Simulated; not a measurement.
Consider Ge.

Input

```
crystal:
  lattice:
    - [4.058210136, 0.0, 0.0]
    - [-2.029105068, 3.5145130717, 0.0]
    - [0.0, 0.0, 16.7284822167]
  atoms:
    - { symbol: Ge, position: [0.0, 0.0, 0.0] }
    - { symbol: Ge, position: [0.0, 0.0, 0.15] }
    - { symbol: Ge, position: [0.3333333333, 0.6666666667, 0.2] }
    - { symbol: Ge, position: [0.3333333333, 0.6666666667, 0.35] }
    - { symbol: Ge, position: [0.0, 0.0, 0.4] }
    - { symbol: Ge, position: [0.0, 0.0, 0.55] }
    - { symbol: Ge, position: [0.6666666667, 0.3333333333, 0.6] }
    - { symbol: Ge, position: [0.6666666667, 0.3333333333, 0.75] }
    - { symbol: Ge, position: [0.3333333333, 0.6666666667, 0.8] }
    - { symbol: Ge, position: [0.3333333333, 0.6666666667, 0.95] }
basis:
  ecutwfc: 420
kpoints:
  mp_grid: { grid: [12, 12, 4] }
hamiltonian:
  xc: pbe
scf:
  occupations: { method: gaussian, width: 0.1 }
output:
  forces: true
  stress: true
  eigenvalues: true
  populations: true
  write_density: true
  write_potential: true
  elf: true
  volumetric_format: npy
relax:
  adjacent_minimum: "off"
  f_tol: 0.01
  max_steps: 45
  cell: { stress_tol: 0.05 }
```

Launched as:

```sh
dft run input.yaml --threads 1 --pin off --max-ram 2560MiB --backend cpu --events-out ev --progress --plain --runs-dir out
```

Below, planes, directions and counts refer to the conventional cell (a = 4.07 Å, b = 4.07 Å, c = 16.67 Å, α = 90.00°, β = 90.00°, γ = 120.00°).

The fields are those of the relaxed geometry.

Space group P-3m1; a generated structure, not necessarily the stable one.

Method: DFT PBE, scalar-relativistic, plane waves, PAW.

> What will maps of the valence pseudo-density and electron localisation function show?

Ge–Ge (2.49 Å): ρ is about 0.51 e/Å³ halfway; the ELF peaks at about 0.80 between the atoms.

> Does the calculation make it a metal, or give it a gap?

It has no gap at the Fermi level at this level of theory.

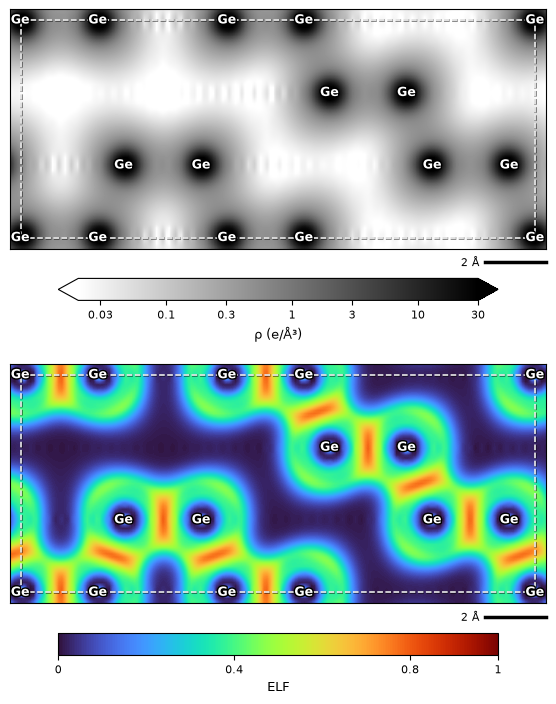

Computed valence pseudo-density and electron localisation function on the (110) plane of the conventional cell, in this order. 

Core electrons are frozen (PAW), and the valence fields are smoothed inside the atomic spheres.

The PBE cell relaxation behind this (10 atoms in its input) took 6 min of wall time on one thread of Arm Neoverse V1, with a peak memory of 1.1 GiB. The host was shared, and the program was a development build.
